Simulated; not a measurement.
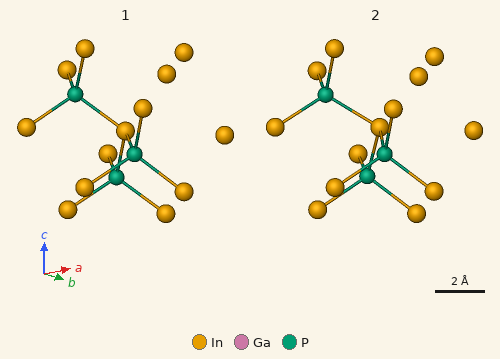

Two geometries of a defect cell of composition In31GaP31, drawn at one scale. One is the start of a relaxation, the other its converged end. Style: ball-and-stick. Shown: the atoms within 4.2 Å of the atom that moves most (axes of the cell of the calculation (origin shifted)), from a free direction.

Theory: DFT, PBEsol, PAW, plane waves. Set-up: plane-wave cutoff 420 eV; k-point mesh 1 × 1 × 1; mesh shifted by (0.25, 0.25, 0.25); collinear spin; atoms relaxed in a fixed cell; force threshold 0.03 eV/Å; at most 80 steps.

Q: Which geometry has the lower energy?

A: Structure 2 is the relaxed one. Over 3 geometry steps the energy falls by 0.893 eV per cell of the calculation. Largest force component: 1 eV/Å at the start, 0.02 eV/Å at the end. An In atom moves most: 0.24 Å roughly along [1 1 1]. Largest moves by element: In 0.24 Å, P 0.17 Å, Ga 0.04 Å. The cell stays as it was. Near-neighbour distances that change, for instance: In–P 2.534 → 2.611 Å, In–P 2.488 → 2.549 Å, In–P 2.553 → 2.594 Å, In–P 2.516 → 2.549 Å. Among the angles between lasting bonds that change: In–P–In 109.0° → 115.8°, P–In–P 109.8° → 104.2°, In–P–In 109.2° → 114.2°.

The PBEsol relaxation behind this (63 atoms in its input) needed 4.9 s on one NVIDIA GB200 GPU, with 8 threads of Arm Neoverse V2. The command was `dft run in.yaml --threads 8 --pin off --max-ram 118750MiB --runs-dir r --events-out ev --progress --plain --backend cuda --devices 0, --max-vram 170GiB`. The host was shared, so the time is rough. The program was a development build.
